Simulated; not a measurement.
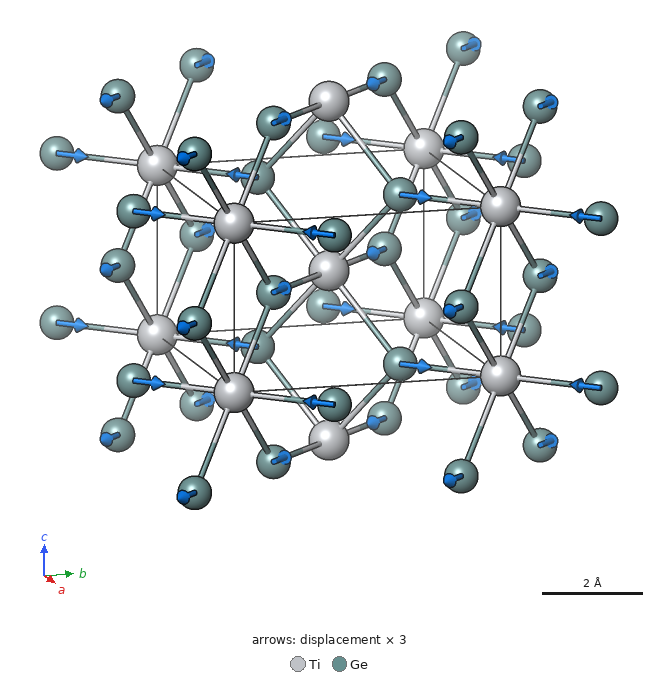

A relaxation of crystalline TiGe₂ (a generated structure, set up in P4_2/mnm) (coarse preliminary run). The starting structure is drawn; blue arrows show the displacements (the part carried along by the change of the cell is left out), 3 times their true length.

A ball-and-stick model of the cell of the calculation, seen slightly off an axis.

The calculation used an electronic-structure code, DFT PBE, scalar-relativistic, plane waves, PAW.

Input
```yaml
crystal:
  lattice:
    - [5.59663522, 0.0, 0.0]
    - [0.0, 5.59663522, 0.0]
    - [0.0, 0.0, 3.50085628]
  atoms:
    - { symbol: Ti, position: [0.0, 0.0, 0.0] }
    - { symbol: Ti, position: [0.5, 0.5, 0.5] }
    - { symbol: Ge, position: [0.2924, 0.2924, 0.0] }
    - { symbol: Ge, position: [0.2076, 0.7924, 0.5] }
    - { symbol: Ge, position: [0.7076, 0.7076, 0.0] }
    - { symbol: Ge, position: [0.7924, 0.2076, 0.5] }
basis:
  ecutwfc: 420
kpoints:
  mp_grid: { grid: [4, 4, 6] }
hamiltonian:
  xc: pbe
scf:
  occupations: { method: gaussian, width: 0.1 }
  lower_state_search: "off"
output:
  forces: true
  stress: true
  eigenvalues: true
relax:
  adjacent_minimum: "off"
  f_tol: 0.04
  max_steps: 70
  cell: { stress_tol: 0.4 }
```

Run as
```bash
dft run input.yaml --threads 1 --pin off --max-ram 2560MiB --backend cpu --events-out ev --progress --plain --runs-dir out
```

Question: Atoms of which element are displaced furthest, and by how much?

Answer: Germanium: up to 0.25 Å, against 0.00 Å for titanium.

Question: What did the optimiser do to the structure, and how much energy did it gain?

Answer: The largest moves relative to the cell, 0.25 Å, are those of Ge3, Ge4, Ge5 and Ge6. Ge4 goes along [1 −1 0]. Ti stays in place. The volume changes by +20.5 %, with a = b 5.597 → 6.834 Å (+22.1 %), c 3.501 → 2.829 Å (−19.2 %). Among the contacts that change: Ti1–Ti1 3.501 → 2.829 Å, Ti1–Ge4 2.401 → 2.663 Å, Ti1–Ge3 2.314 → 2.575 Å. Bond angles that change, for instance: Ge4–Ti1–Ge4 93.6° → 64.2°, Ge4–Ti1–Ge6 86.4° → 115.8°, Ti2–Ge3–Ti2 93.6° → 64.2°. The space group stays P4_2/mnm (No. 136). Over 9 accepted moves (12 points after the start) the energy falls by 636 meV per atom. The largest force component goes from 0.029 to 0.0003 eV/Å. The pressure goes from 25.50 to 0.16 GPa. The line search rejected the trial step at point 7 of the run, counted from 0. At 2 points the geometry stayed and the basis and grid were re-selected for the new cell (energy shift of 43.2 meV per atom at most each time).

The PBE cell relaxation behind this (6 atoms in its input) needed 2.2 min of wall time on one thread of Arm Neoverse V1, with a peak memory of 0.45 GiB. The host was shared, so the time is rough. The program was a development build.
